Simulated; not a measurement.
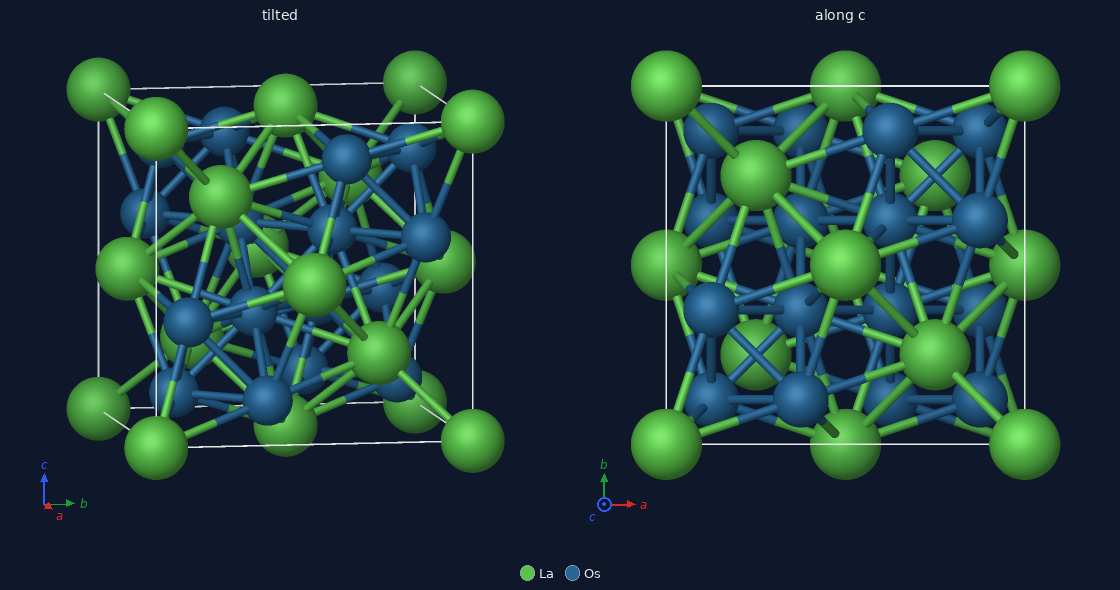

We look at a ball-and-stick model of the crystal slightly off an axis and along the c axis. The box is the conventional unit cell; atoms on or close to its faces, edges and corners are drawn wherever they repeat. Cell: a = 7.63 Å, b = 7.63 Å, c = 7.63 Å, α = 90.00°, β = 90.00°, γ = 90.00°.

The picture shows a generated cell, made by putting these elements into a known structure type (the compound may or may not exist in this form); the geometry isn't optimised. It went into a calculation with the program.

Question: Give a description of the structure.

Answer: Formula: LaOs₂. It belongs to space group Fd-3m (No. 227) and has a face-centred cubic lattice. The structure type is cubic Laves phase (C15, MgCu₂ type). The cell has 24 atoms, namely 8 La, 16 Os. Every La atom has twelve Os and four La (about 3.2 Å to Os, 3.3 Å to La) as neighbours. Os is coordinated by six La and six Os (about 3.2 Å to La, 2.7 Å to Os). The bonds build a three-dimensional framework.

Run with an electronic-structure code, DFT, PAW plane waves, r2SCAN, spin-orbit and these settings: E_cut = 500 eV, k-points about 0.18 Å⁻¹ apart, Fermi-Dirac smearing of 0.012 eV, no moments seeded, so the run stays non-magnetic, spinor wavefunctions.

Question: Metal or not?

Answer: No gap: in this calculation bands cross the Fermi level.

Question: What net charge does each kind of atom have (Bader)?

Answer: La +1.38 e; Os -0.69 e.

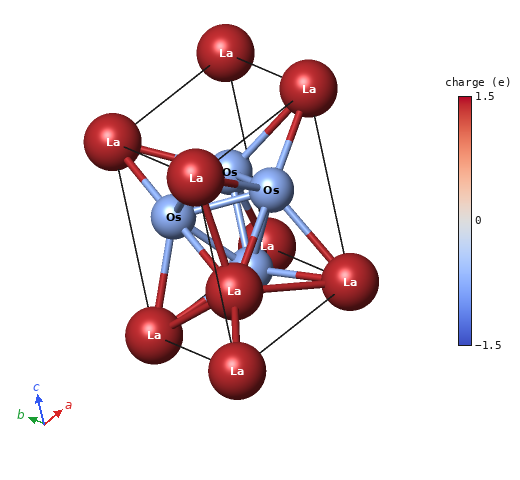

The atoms coloured by those charges. The run's cell of 6 atoms is drawn, so axes and origin can differ from the first picture.

Question: Are forces and stress small enough to call this relaxed?

Answer: No. All forces vanish to within 0.01 eV/Å. The pressure is 8.7 GPa, so the cell would expand.

The run behind this (6 atoms in its input) needed 4.1 min of wall time on 2 threads (processor not recorded). The program was a development build.
